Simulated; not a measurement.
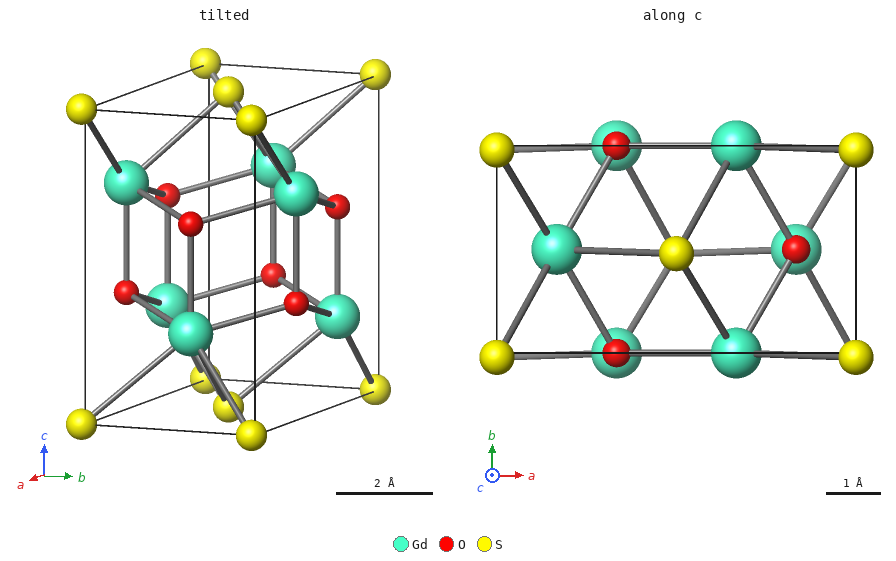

The image is a ball-and-stick drawing of a crystal, viewed slightly off an axis and along the c axis. The wireframe shows the conventional unit cell. Cell: a = 6.70 Å, b = 3.87 Å, c = 6.69 Å, α = 90.00°, β = 90.00°, γ = 90.00°.

The structure comes from a structure type known for this compound. The cell was then strained or its atoms displaced on purpose. A calculation with the program used it as input.

> Notes on the structure:

The structure is one of Gd2SO2. The symmetry is that of C2 (No. 5), on a base-centred monoclinic lattice. It has 10 atoms to the cell (4 Gd, 2 S, 4 O). Gd is coordinated by four O and three S (about 2.3 Å to O, 2.9 to 3.0 Å to S). Each O atom is coordinated by four Gd in a distorted tetrahedral arrangement at about 2.3 Å. S bonds to six Gd in a distorted octahedral arrangement at about 2.9 to 3.0 Å. The bonds build a three-dimensional framework.

Level of theory: DFT PBE, spin-orbit coupling, plane waves, PAW. Settings were E_cut = 420 eV, k-points about 0.23 Å⁻¹ apart, Gaussian smearing of 0.05 eV, spinor wavefunctions.

> Which atoms carry magnetic moments in this run, and how do they order?

The state reached is ferromagnetic. Sizes: Gd 6.6 μB; net moment 13.9 μB in the run's cell of 5 atoms.

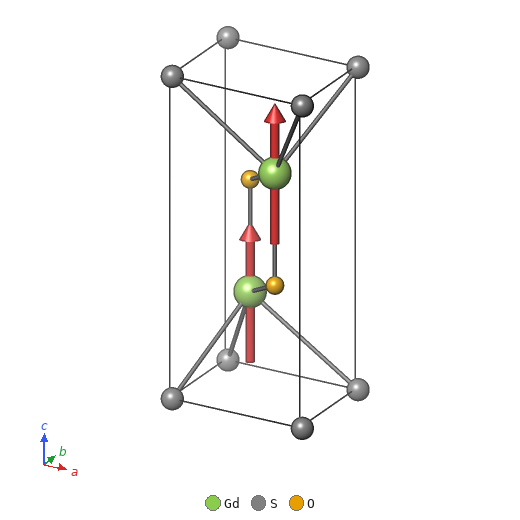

Site moments above 0.25 μB as arrows, small induced ones on non-metal atoms left out (red along the largest or up, blue against, purple across). The run's cell of 5 atoms is drawn, so axes and origin can differ from the first picture.

> Does it come out as a metal, or with a gap?

A semiconductor at this level, with a gap of 1.92 eV on the k-mesh.

> Are forces and stress small enough to call this relaxed?

No. The largest force is 0.32 eV/Å, on S. The pressure is 0.1 GPa, close to zero.

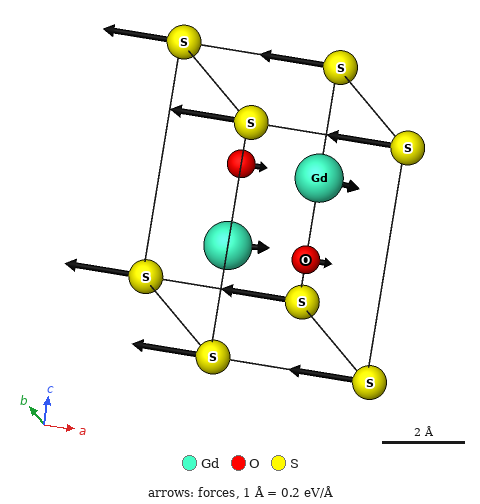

The forces as arrows. The run's cell of 5 atoms is drawn, so axes and origin can differ from the first picture.

The PBE single point with spin-orbit coupling behind this (5 atoms in its input) took 92 s (wall time) on 4 threads of Intel Xeon Platinum 8259CL (Skylake/Cascade Lake), with a peak memory of 2 GiB. Command: `dft run input.yaml --threads 4 --pin off --max-ram 8192MiB --backend cpu --events-out ev --progress --plain --runs-dir out`. The host was shared, and the program was a development build.
